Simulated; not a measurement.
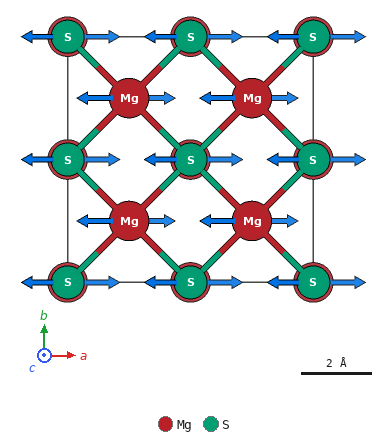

The lowest optical mode of a free-standing layer of MgS (a generated structure), space group P4/nmm (No. 129), at the zone centre. The blue arrows give the relative displacements of the atoms. A ball-and-stick model of the 2 × 2 repeat of the cell, outlined in the plane, without the vacuum, seen along the c axis.

All numbers below come from an electronic-structure code, DFT PBE+D3(BJ), scalar-relativistic, plane waves, PAW. Settings: plane-wave cutoff 420 eV; k-point mesh 6 × 6 × 1; occupations fixed; no spin polarisation.

Frequencies are those without the non-analytic (LO–TO) term.

> Is the structure stable against all modes at this point?

Yes: this softest mode has a real frequency, and so have all others here. That speaks for this wave vector alone: the rest of the zone isn't judged here. This is the E_g mode (doubly degenerate; one member of the set is drawn) at 134 cm⁻¹, the lowest optical level, Raman-active by symmetry. All motion is along a of the drawn cell; atoms of one kind move against one another, with no net shift of any sublattice; it mainly bends the Mg–S bonds; the kinetic energy is shared as S 52 %, Mg 48 %.

Time and hardware: the PBE+D3(BJ) phonon run behind this took 6.5 min (wall time) on one thread of Arm Neoverse V2, with a peak memory of 1.1 GiB. The command was `dft run input.yaml --threads 1 --pin off --max-ram 2560MiB --backend cpu --events-out ev --progress --plain --runs-dir out`. The host was shared with other jobs. The program was a development build.
